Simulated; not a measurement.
VO: geometry relaxation (part 3 of 3)

VO (Fm-3m, 2 atoms in the cell); DFT, PBE, PAW with the program's default frozen-core files, scalar-relativistic, spin-polarised; cutoff 420 eV, 13×13×13 k-mesh, Fermi–Dirac smearing of 0.03 eV, collinear spins. The structure was built on a prototype by a generator; it need not be a known phase. It belongs to a series of runs on one base structure; here: cell and atoms relaxed from a first guess.

Geometry of the input (Å; fractional positions):
```
0.0000  2.2323  2.2323
2.2323  0.0000  2.2323
2.2323  2.2323  0.0000
V  0.0000  0.0000  0.0000
O  0.5000  0.5000  0.5000
```

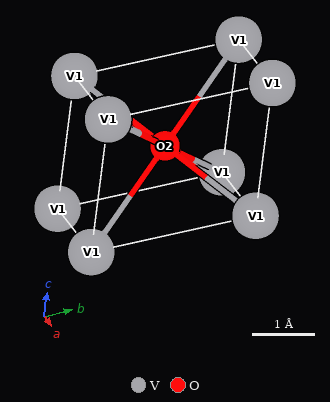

Figure 1. The geometry at step 4 of the log (ball-and-stick view of the cell of the calculation, seen slightly off an axis; atoms are numbered from 1 in the order of the input).

**Output, continued**
```
relax step   7: F+E_penalty+E_count = -3480.22955721 eV  Δ(F+E_penalty+E_count) = +6.319e-3 eV  max|allowed force component| = 3.208e-29 eV/Å  Δτ_max = 0.0000 Å  P = -0.538 GPa  Ω = 19.188 Å³  stress off target by 5.38e-1 GPa  SCF on the basis re-selected at this cell (its energy is not comparable with the rows above)  (10 SCF iters)
basis re-selected at this cell: Δ(F+E_penalty+E_count) = +6.319e-3 eV, ΔP = -0.533 GPa vs the last step (what re-selecting the basis moved, of the pressure what is left beyond the Pulay correction that the steps carried, after the strain that the cell walked since its last selection, with what the two solves' SCF thresholds leave and, on support functions, any second-order correction that the steps lacked; it is no measure of the basis error at this ecutwfc). This SCF's stress stands 5.38e-1 GPa from its target on what of the cell is left free (relax.cell.stress_tol is 5.00e-2 GPa) and its largest allowed force component is 3.21e-29 eV/Å (relax.f_tol is 5.00e-3 eV/Å): not within both, so this SCF does not close the relaxation
Crystal: 2 atoms, lattice volume = 19.130 Å³
iter 1 solved again at ethr=2.76e-7 eV; its pass at ethr=3.10e-3 eV (dr2=5.24e-5 eV) is discarded
SCF iter   1: F=—  HF=-3480.229926 eV  |F-HF|=—  |Δ(HF+E_count)|=         —  Δρ=1.07e-3 (↑1.07e-3 ↓7.12e-4)  dr2=5.45e-5  dr2_m=1.31e-4  M=1.759 μB ∫|m|=1.759 μB  β_m=0.65  ethr=2.76e-7  ⟨swp⟩=1.0  Hψ=11681  notcnv=0
preconditioner: auto → none  [metal: Δε(μ)=0.005 eV  Ē_g=12.255 eV  σ=0.030 eV  W_gap=0.04  n_scr=0 (ndim 8)  ℏωp=28.2 eV  f_vac=0.000  D(μ)=2.34/eV (n_scr^D=26)]
SCF iter   2: F=—  HF=-3480.229880 eV  |F-HF|=—  |Δ(HF+E_count)|=   4.64e-5  Δρ=4.54e-4 (↑3.19e-4 ↓4.54e-4)  dr2=8.52e-5  dr2_m=4.32e-6  M=1.761 μB ∫|m|=1.761 μB  β_m=0.44  ethr=2.76e-7  ⟨swp⟩=2.1  Hψ=4008  notcnv=0
SCF iter   3: F=—  HF=-3480.229900 eV  |F-HF|=—  |Δ(HF+E_count)|=   2.00e-5  Δρ=2.56e-4 (↑2.56e-4 ↓2.37e-4)  dr2=8.27e-7  dr2_m=1.02e-5  M=1.760 μB ∫|m|=1.760 μB  β_m=0.51  ethr=2.76e-7  ⟨swp⟩=2.5  Hψ=3918  notcnv=0
SCF iter   4: F=—  HF=-3480.229908 eV  |F-HF|=—  |Δ(HF+E_count)|=   8.92e-6  Δρ=1.10e-4 (↑1.10e-4 ↓9.77e-5)  dr2=2.10e-7  dr2_m=1.82e-6  M=1.759 μB ∫|m|=1.759 μB  β_m=0.56  ethr=4.35e-9  ⟨swp⟩=2.0  Hψ=3912  notcnv=0
SCF iter   5: F=—  HF=-3480.229912 eV  |F-HF|=—  |Δ(HF+E_count)|=   3.47e-6  Δρ=1.40e-5 (↑1.37e-5 ↓1.40e-5)  dr2=1.31e-7  dr2_m=6.94e-9  M=1.759 μB ∫|m|=1.759 μB  β_m=0.64  ethr=1.10e-9  ⟨swp⟩=2.5  Hψ=3910  notcnv=0
SCF iter   6: F=-3480.229913 eV  HF=-3480.229913 eV  |F-HF|=1.66e-7  |Δ(HF+E_count)|=   7.75e-7  Δρ=2.04e-5 (↑2.04e-5 ↓1.05e-5)  dr2=1.86e-7  dr2_m=7.32e-9  M=1.759 μB ∫|m|=1.759 μB  ethr=6.90e-10  ⟨swp⟩=2.0  Hψ=8226  notcnv=0
SCF 8 converged in 6 iterations: F = -3480.229913 eV  dr2 = 1.86e-7
relax step   8: F+E_penalty+E_count = -3480.22991252 eV  Δ(F+E_penalty+E_count) = -3.553e-4 eV  max|allowed force component| = 5.193e-30 eV/Å  Δτ_max = 0.0000 Å  P = -0.011 GPa  Ω = 19.130 Å³  energy of the carried Pulay correction = +2.548e-4 eV  (6 SCF iters, dr2 threshold 2.00e-7 eV, accepted)
iter 1 solved again at ethr=4.05e-9 eV; its pass at ethr=3.10e-3 eV (dr2=7.69e-7 eV) is discarded
SCF iter   1: F=—  HF=-3480.229726 eV  |F-HF|=—  |Δ(HF+E_count)|=         —  Δρ=1.18e-5 (↑1.18e-5 ↓1.06e-5)  dr2=1.96e-8  dr2_m=8.83e-10  M=1.759 μB ∫|m|=1.759 μB  β_m=0.65  ethr=4.05e-9  ⟨swp⟩=3.0  Hψ=17668  notcnv=0
preconditioner: auto → none  [metal: Δε(μ)=0.001 eV  Ē_g=12.257 eV  σ=0.030 eV  W_gap=0.01  n_scr=0 (ndim 8)  ℏωp=28.2 eV  f_vac=0.000  D(μ)=2.34/eV (n_scr^D=26)]
SCF iter   2: F=—  HF=-3480.229726 eV  |F-HF|=—  |Δ(HF+E_count)|=   8.55e-8  Δρ=4.29e-6 (↑4.28e-6 ↓4.29e-6)  dr2=4.62e-9  dr2_m=1.68e-10  M=1.759 μB ∫|m|=1.759 μB  β_m=0.47  ethr=1.03e-10  ⟨swp⟩=2.1  Hψ=3850  notcnv=0
SCF iter   3: F=—  HF=-3480.229726 eV  |F-HF|=—  |Δ(HF+E_count)|=   9.82e-9  Δρ=3.60e-6 (↑3.60e-6 ↓2.25e-6)  dr2=3.33e-9  dr2_m=2.04e-10  M=1.759 μB ∫|m|=1.759 μB  β_m=0.49  ethr=2.43e-11  ⟨swp⟩=2.0  Hψ=3033  notcnv=0
SCF iter   4: F=—  HF=-3480.229726 eV  |F-HF|=—  |Δ(HF+E_count)|=   1.72e-8  Δρ=1.51e-6 (↑1.51e-6 ↓8.27e-7)  dr2=5.37e-10  dr2_m=1.30e-10  M=1.759 μB ∫|m|=1.759 μB  β_m=0.74  ethr=1.75e-11  ⟨swp⟩=2.0  Hψ=3818  notcnv=0
SCF iter   5: F=—  HF=-3480.229726 eV  |F-HF|=—  |Δ(HF+E_count)|=   4.11e-9  Δρ=1.27e-6 (↑1.27e-6 ↓3.70e-7)  dr2=2.11e-10  dr2_m=1.03e-10  M=1.759 μB ∫|m|=1.759 μB  β_m=0.62  ethr=2.82e-12  ⟨swp⟩=2.2  Hψ=3602  notcnv=0
SCF iter   6: F=—  HF=-3480.229726 eV  |F-HF|=—  |Δ(HF+E_count)|=  1.60e-10  Δρ=4.47e-7 (↑4.47e-7 ↓2.23e-7)  dr2=1.58e-11  dr2_m=1.69e-11  M=1.759 μB ∫|m|=1.759 μB  β_m=0.81  ethr=1.11e-12  ⟨swp⟩=2.1  Hψ=3931  notcnv=0
SCF iter   7: F=-3480.229726 eV  HF=-3480.229726 eV  |F-HF|=2.73e-12  |Δ(HF+E_count)|=  1.00e-11  Δρ=7.19e-8 (↑6.62e-8 ↓7.19e-8)  dr2=3.45e-12  dr2_m=3.18e-14  M=1.759 μB ∫|m|=1.759 μB  ethr=1.00e-12  ⟨swp⟩=3.4  Hψ=9149  notcnv=0
SCF 9 converged in 7 iterations: F = -3480.229726 eV  dr2 = 3.45e-12
relax step   9: F+E_penalty+E_count = -3480.22972564 eV  Δ(F+E_penalty+E_count) = +1.869e-4 eV  max|allowed force component| = 5.193e-30 eV/Å  Δτ_max = 0.0000 Å  P = -0.029 GPa  Ω = 19.130 Å³  stress off target by 2.86e-2 GPa  SCF on the basis re-selected at this cell (its energy is not comparable with the rows above)  (7 SCF iters)
basis re-selected at this cell: Δ(F+E_penalty+E_count) = +1.869e-4 eV, ΔP = -0.018 GPa vs the last step (what re-selecting the basis moved, of the pressure what is left beyond the Pulay correction that the steps carried, after the strain that the cell walked since its last selection, with what the two solves' SCF thresholds leave and, on support functions, any second-order correction that the steps lacked; it is no measure of the basis error at this ecutwfc). This SCF's stress stands 2.86e-2 GPa from its target on what of the cell is left free (relax.cell.stress_tol is 5.00e-2 GPa) and its largest allowed force component is 5.19e-30 eV/Å (relax.f_tol is 5.00e-3 eV/Å): within both
SCF converged after 7 iterations
Magnetization: 1.7593 μB (10.3796 up, 8.6204 down)
Absolute magnetization: 1.7593 μB (∫|ρ↑−ρ↓|, with the PAW one-centre terms)
Spin contamination: 0.0038 ħ² per cell (⟨S²⟩ above its minimum at these occupations)
Per-site moments (μB) at R_I (Å): [(1.3545314378313487, 0.8756288780325041), (0.07040382278280594, 0.8756288780325041)]
Free energy (F): -3480.229726 eV
Harris-Foulkes:  -3480.229726 eV  (|F-HF|=2.73e-12)
Internal energy: -3480.222528 eV  (E = F + TS)
E sigma→0 (E₀):  -3480.226127 eV
Entropy (-TS):   -0.007198 eV (-3.599 meV/atom)
Fermi energy:    17.178674 eV
--- Per-component energies (eV) ---
  E_band       = -125.442154
  E_kinetic    = 512.939818
  E_local      = -1132.144621  (includes V_loc(G=0)·N_el)
  E_nonlocal   = 7.099365
  E_hartree    = 491.596094
  E_xc         = -203.565683
  E_vxc        = -258.734322  (∫ρ·V_xc dr)
  E_paw        = -1273.898939  (= ΣΔE_a)
  E_vpaw       = -237.797316  (= ΣTr[D̂ρ^β])
  E_aug_tail   = 0.002722  (compensation charges beyond the density's cutoff)
  E_ewald      = -1882.251283
  E_smearing   = -0.007198  (= −TS)
  E_closure    = 0.000000  (closes the sum)
  Σ components = -3480.229726   (vs F -3480.229726, Δ=0.00e0)
--- Forces (eV/Å), atoms counted from 1 ---
  atom   1  V     -0.00000000     0.00000000     0.00000000
  atom   2  O      0.00000000    -0.00000000    -0.00000000
  max |Σ_I F_I| component: 8.55e-30 eV/Å
--- Stress (GPa, compression-positive) ---
       -0.028591      -0.000000      -0.000000
       -0.000000      -0.028591      -0.000000
       -0.000000      -0.000000      -0.028591
  P = ⅓ Tr σ = -0.0286 GPa (-0.286 kbar)
--- Relaxed structure (7 steps of the walk, 7 accepted, 2 SCFs on fresh bases) ---
  F+E_penalty+E_count = -3480.22972564 eV   max|allowed force component| = 5.193e-30 eV/Å   (the final SCF, on the basis selected at the relaxed cell)
  cell:  # Å, volume = 19.1301 Å³
    - [1.02862822384974e-33, 2.1227366740181917, 2.1227366740181917]
    - [2.1227366740181917, -2.181456146292367e-33, 2.1227366740181917]
    - [2.1227366740181917, 2.1227366740181917, -9.17166965921206e-34]
  atoms:
    - { symbol: V, position: [-5.392265950170224e-36, 2.6961329750751886e-36, 1.1683242892068906e-35] }
    - { symbol: O, position: [0.5, 0.5, 0.5] }
```

**Trajectory as extended XYZ (Å, eV, eV/Å), 9 frames, from step=1 to step=9**
```
2
Lattice="0.0000 2.2323 2.2323 2.2323 0.0000 2.2323 2.2323 2.2323 0.0000" Properties=species:S:1:pos:R:3:forces:R:3 step=1 energy=-3480.07420 pressure_GPa=-13.79
V     0.0000    0.0000    0.0000    0.0000   0.0000   0.0000
O     2.2323    2.2323    2.2323    0.0000   0.0000   0.0000
2
Lattice="0.0000 2.1830 2.1830 2.1830 0.0000 2.1830 2.1830 2.1830 0.0000" Properties=species:S:1:pos:R:3:forces:R:3 step=2 energy=-3480.18511 pressure_GPa=-8.29
V     0.0000    0.0000    0.0000    0.0000   0.0000   0.0000
O     2.1830    2.1830    2.1830    0.0000   0.0000   0.0000
2
Lattice="0.0000 2.1164 2.1164 2.1164 0.0000 2.1164 2.1164 2.1164 0.0000" Properties=species:S:1:pos:R:3:forces:R:3 step=3 energy=-3480.23544 pressure_GPa=1.82
V     0.0000    0.0000    0.0000    0.0000   0.0000   0.0000
O     2.1164    2.1164    2.1164    0.0000   0.0000   0.0000
2
Lattice="0.0000 2.1278 2.1278 2.1278 0.0000 2.1278 2.1278 2.1278 0.0000" Properties=species:S:1:pos:R:3:forces:R:3 step=4 energy=-3480.23538 pressure_GPa=-0.64
V     0.0000    0.0000    0.0000    0.0000   0.0000   0.0000
O     2.1278    2.1278    2.1278    0.0000   0.0000   0.0000
2
Lattice="0.0000 2.1246 2.1246 2.1246 0.0000 2.1246 2.1246 2.1246 0.0000" Properties=species:S:1:pos:R:3:forces:R:3 step=5 energy=-3480.23591 pressure_GPa=0.06
V     0.0000    0.0000    0.0000    0.0000   0.0000   0.0000
O     2.1246    2.1246    2.1246    0.0000   0.0000   0.0000
2
Lattice="0.0000 2.1249 2.1249 2.1249 0.0000 2.1249 2.1249 2.1249 0.0000" Properties=species:S:1:pos:R:3:forces:R:3 step=6 energy=-3480.23588 pressure_GPa=-0.00
V     0.0000    0.0000    0.0000    0.0000   0.0000   0.0000
O     2.1249    2.1249    2.1249    0.0000   0.0000   0.0000
2
Lattice="0.0000 2.1249 2.1249 2.1249 0.0000 2.1249 2.1249 2.1249 0.0000" Properties=species:S:1:pos:R:3:forces:R:3 step=7 energy=-3480.22956 pressure_GPa=-0.54
V     0.0000    0.0000    0.0000    0.0000   0.0000   0.0000
O     2.1249    2.1249    2.1249    0.0000   0.0000   0.0000
2
Lattice="0.0000 2.1227 2.1227 2.1227 0.0000 2.1227 2.1227 2.1227 0.0000" Properties=species:S:1:pos:R:3:forces:R:3 step=8 energy=-3480.22991 pressure_GPa=-0.01
V     0.0000    0.0000    0.0000    0.0000   0.0000   0.0000
O     2.1227    2.1227    2.1227    0.0000   0.0000   0.0000
2
Lattice="0.0000 2.1227 2.1227 2.1227 0.0000 2.1227 2.1227 2.1227 0.0000" Properties=species:S:1:pos:R:3:forces:R:3 step=9 energy=-3480.22973 pressure_GPa=-0.03
V     0.0000    0.0000    0.0000    0.0000   0.0000   0.0000
O     2.1227    2.1227    2.1227    0.0000   0.0000   0.0000
```

**Summary**

```json
{"quantity": "outcome", "value": "converged"}
{"quantity": "space group (tolerance 0.01 Å)", "value": "Fm-3m (225)"}
{"quantity": "electrons treated", "value": "19"}
{"quantity": "free energy", "value": "−3480.2297 eV"}
{"quantity": "Fermi energy", "value": "17.179 eV"}
{"quantity": "net moment of the cell", "value": "1.76 μB"}
{"quantity": "integrated absolute moment", "value": "1.76 μB"}
{"quantity": "pressure", "value": "−0.03 GPa"}
{"quantity": "final volume", "value": "19.13 Å³"}
{"quantity": "largest force (length of the vector) at the end", "value": "under 0.001 eV/Å"}
{"quantity": "final cell", "value": "a = 3.002 Å, b = 3.002 Å, c = 3.002 Å, α = 60.00°, β = 60.00°, γ = 60.00°"}
{"quantity": "hardware", "value": "1 thread of an x86-64 CPU, shared host"}
{"quantity": "wall time", "value": "16 s"}
{"quantity": "peak memory", "value": "0.4 GiB"}
```
